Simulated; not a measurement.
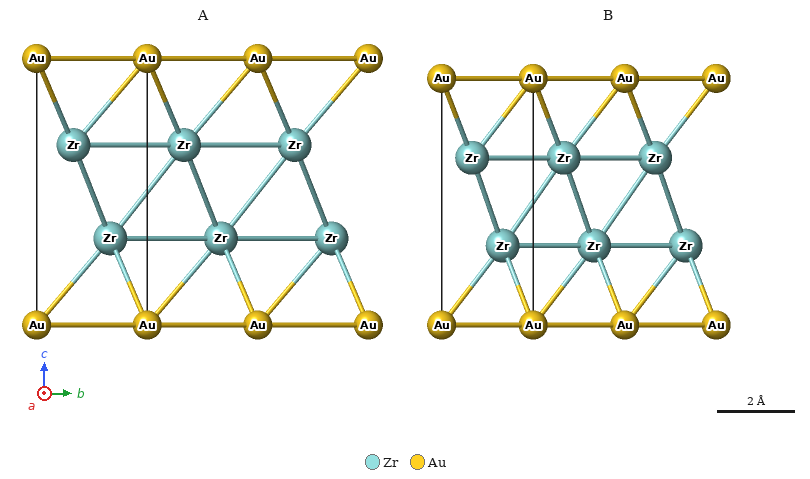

Two geometries of a crystal of Zr$_{2}$Au (a generated structure, set up in P-3m1) (coarse preliminary run), drawn at one scale. One is the start of a relaxation, the other its converged end. A ball-and-stick model of the cell of the calculation, repeated 1 × 3 × 1 with one cell outlined, seen along the a axis.

These are results of DFT PBE, scalar-relativistic, plane waves, PAW, not measurements. (plane-wave cutoff 420 eV; k-point mesh 6 × 6 × 4; occupations gaussian; smearing width 0.1 eV; no spin polarisation; cell and atoms relaxed; force threshold 0.04 eV/Å; at most 70 steps)

Q: Which geometry has the lower energy?

A: Structure A is the relaxed one. The largest moves relative to the cell, 0.020 Å, are those of Zr atoms. Au stays in place. The volume changes by +57.8 %, with a = b 2.750 → 3.323 Å (+20.8 %), c 6.419 → 6.937 Å (+8.1 %). Some distances before and after: Zr–Zr 2.750 → 3.323 Å, Au–Au 2.750 → 3.323 Å, Au–Zr 2.606 → 2.959 Å, Zr–Zr 2.783 → 3.097 Å. The space group stays P-3m1 (No. 164). After 10 accepted moves (12 points after the start) the energy has fallen by 1808 meV per atom. The largest force component goes from 2.5 to 0.021 eV/Å. The pressure goes from 109.37 to −0.12 GPa. The SCF was repeated twice at an unchanged geometry on a basis and grid sized afresh for the cell, which shifted the energy by 29.7 meV per atom at most. The run took 20 s on 1 thread of Arm Neoverse V2 (shared host), peak memory 0.36 GiB.

Limits of the set-up: the k-point mesh may be coarse for a cell with partly filled bands.
